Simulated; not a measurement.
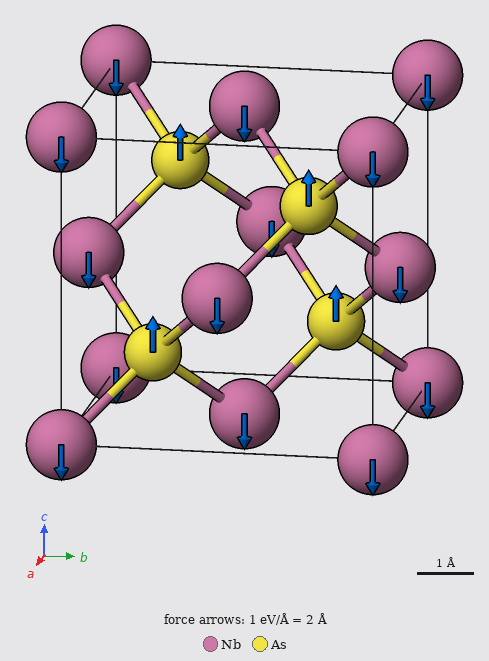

A changed version of a crystal of NbAs (built on the zincblende type), with the computed forces as blue arrows. Besides, the cell is strained by +1.0 % along [1 1 0], −1.0 % along [1 −1 0], none along the third axis (volume 0.0 %). Style: ball-and-stick. Shown: the conventional cell (4 times the calculation's cell), slightly off an axis. Lengths and directions refer to the drawn axes.

Method: DFT PBEsol, scalar-relativistic, plane waves, PAW. Settings: plane-wave cutoff 420 eV; k-point mesh 10 × 10 × 10; occupations gaussian; smearing width 0.05 eV; no spin polarisation.

How do the forces relate to the distortion?

The atoms keep their fractional coordinates. No relaxation follows. The energy rises by 2.1 meV per atom. Pressure: 0.0 GPa before, 0.1 GPa after. The principal stresses (compression positive) are 1.4 GPa along [1 −1 0], 0.1 GPa along c, −1.4 GPa along [1 1 0]. The largest forces, 0.35 eV/Å, act on Nb and As; on the As atom it points along +c. Near-neighbour distances before and after: As–Nb 2.487 → 2.470 to 2.504 Å. The space group (tolerance 0.01 Å) goes from F-43m (No. 216) to Imm2 (No. 44).

Time and hardware: of two timed runs behind this (PBEsol single point; inputs of 2 atoms), the shorter took 1.8 s of wall time and the longer 5.3 s, on 4 threads (processor not recorded). The program was a development build.
